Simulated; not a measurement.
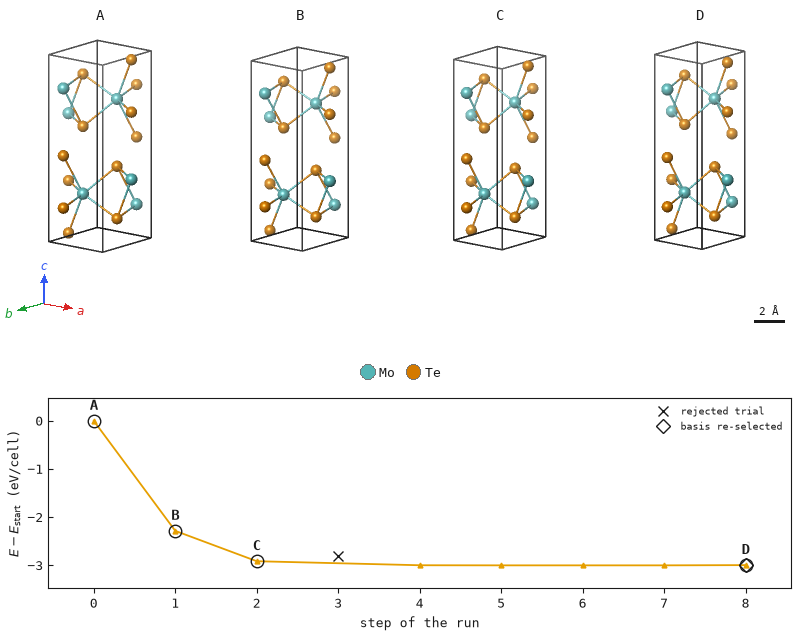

Frames of a relaxation of crystalline Te2Mo (built on the 2H (MoS2) bulk type), marked on the history of the run. A ball-and-stick model of the cell of the calculation, seen from a free direction.

Level of theory: DFT, PBE-D3(BJ), plane waves, PAW. Set-up: plane-wave cutoff 420 eV; k-point mesh 6 × 6 × 2; occupations fermi dirac; smearing width 0.02 eV; no spin polarisation; cell and atoms relaxed; force threshold 0.005 eV/Å.

Describe the path.

Over 6 accepted moves (8 points after the start) the energy falls by 2.995 eV per cell of the calculation. Largest force component: 2.3 eV/Å at the start, 0.00056 eV/Å at the end. Pressure: −16.09 GPa at the start and −0.01 GPa at the end. The line search rejected the trial step at point 3 of the run, counted from 0. At 1 point the geometry stayed and the basis and grid were re-selected for the new cell (energy shift of 5.0 meV per cell of the calculation at most each time). The largest moves relative to the cell, 0.10 Å, are those of Te atoms. Mo stays in place. Cell: a = b 3.961 → 3.498 Å (−11.7 %), c 13.800 → 13.684 Å (−0.8 %). Volume −22.7 %. Near-neighbour distances that change, for instance: Te–Te 3.961 → 3.498 Å, Mo–Te 2.995 → 2.716 Å. Among the angles between lasting bonds that change: Te–Mo–Te 80.4° → 84.0°, Te–Mo–Te 82.8° → 80.2°, Mo–Te–Mo 82.8° → 80.2°. The space group stays P6_3/mmc (No. 194). Energy changes below include the shifts from bases selected anew. From step 0 to 1: Te atoms move most (0.15 Å), volume −12.8 %, energy −2.284 eV per cell of the calculation. From step 1 to 2: Te atoms move most (0.09 Å), volume −9.8 %, energy −0.630 eV per cell of the calculation. From step 2 to 8: Te atoms move most (0.04 Å), volume −1.6 %, energy −80.8 meV per cell of the calculation.

| step | E − E(0), meV/atom | largest force component, eV/Å | pressure, GPa | volume, Å³/atom | note |
| --- | --- | --- | --- | --- | --- |
| 0 | 0.00 | 2.3082 | -16.09 | 31.246 |  |
| 1 | -380.61 | 0.1803 | -3.87 | 27.242 |  |
| 2 | -485.65 | 0.3582 | -2.83 | 24.560 |  |
| 3 | -468.38 | 0.3800 | 5.58 | 23.016 | rejected |
| 4 | -499.60 | 0.0201 | -0.48 | 24.311 |  |
| 5 | -499.94 | 0.0004 | 0.08 | 24.124 |  |
| 6 | -499.94 | 0.0081 | -0.03 | 24.167 |  |
| 7 | -499.95 | 0.0002 | 0.00 | 24.161 |  |
| 8 | -499.12 | 0.0006 | -0.01 | 24.161 | same geometry, new basis |

The PBE-D3(BJ) relaxation behind this (6 atoms in its input) took 31 s on 2 threads of AMD EPYC 7R13 (Zen 3). Command: `dft run input.yaml --threads 2 --pin off --max-ram 29491MiB --backend cpu --events-out ev --progress --plain --runs-dir out`. The host was shared, so the time is rough. The program was a development build.
